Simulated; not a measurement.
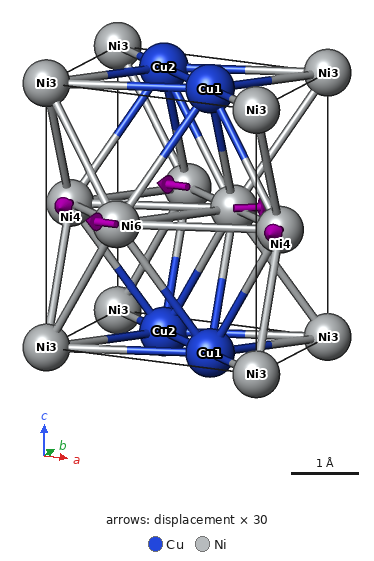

A relaxation of a crystal of CuNi2 (a generated structure, set up in P-62m) (coarse preliminary run). The starting structure is drawn; purple arrows show the displacements (the part carried along by the change of the cell is left out), 30 times their true length.

Style: ball-and-stick. Shown: the cell of the calculation, slightly off an axis.

Method: DFT PBE, scalar-relativistic, plane waves, PAW.

Input
```yaml
crystal:
  lattice:
    - [4.36597079, 0.0, 0.0]
    - [-2.18298539, 3.78104162, 0.0]
    - [0.0, 0.0, 3.98253279]
  atoms:
    - { symbol: Cu, position: [0.66666667, 0.33333333, 0.0] }
    - { symbol: Cu, position: [0.33333333, 0.66666667, 0.0] }
    - { symbol: Ni, position: [0.0, 0.0, 0.0], spin: 2.0 }
    - { symbol: Ni, position: [0.0, 0.33333333, 0.5], spin: 2.0 }
    - { symbol: Ni, position: [0.66666667, 0.66666667, 0.5], spin: 2.0 }
    - { symbol: Ni, position: [0.33333333, 0.0, 0.5], spin: 2.0 }
basis:
  ecutwfc: 420
kpoints:
  mp_grid: { grid: [6, 6, 4] }
hamiltonian:
  xc: pbe
scf:
  occupations: { method: gaussian, width: 0.1 }
  lower_state_search: "off"
output:
  forces: true
  stress: true
  eigenvalues: true
  populations: true
magnetization:
  spin_polarized: true
relax:
  adjacent_minimum: "off"
  f_tol: 0.04
  max_steps: 70
  cell: { stress_tol: 0.4 }
```

Run as
```bash
dft run input.yaml --threads 4 --pin off --max-ram 8192MiB --backend cpu --events-out ev --progress --plain --runs-dir out
```

### Which element moves most?

Nickel: up to 0.022 Å, against 0.000 Å for copper.

### Describe the change and its energy.

Over 2 accepted moves (3 points after the start) the energy falls by 16.1 meV per atom. Largest force component: 0.26 eV/Å at the start, 0.03 eV/Å at the end. The pressure goes from 4.78 to 0.20 GPa. At 1 point the geometry stayed and the basis and grid were re-selected for the new cell (energy shift of 0.1 meV per atom at most each time). The largest moves relative to the cell, 0.022 Å, are those of Ni4, Ni5 and Ni6. Ni5 goes along [1 1 0]. Cu stays in place. The volume changes by +2.3 %, with a = b 4.366 → 4.334 Å (−0.7 %), c 3.983 → 4.133 Å (+3.8 %). Near-neighbour distances that change, for instance: Cu1–Ni4 2.466 → 2.528 Å, Ni4–Ni5 2.521 → 2.465 Å, Ni3–Ni4 2.466 → 2.509 Å, Cu1–Ni3 2.521 → 2.502 Å. The space group stays P-62m (No. 189).

Limits of the set-up: the k-point mesh may be coarse for a cell with partly filled bands.

Timing: the PBE cell relaxation behind this (6 atoms in its input) took 77 s (wall time) on 4 threads of AMD EPYC (Zen 3), with a peak memory of 0.55 GiB. The host was shared, and the program was a development build.
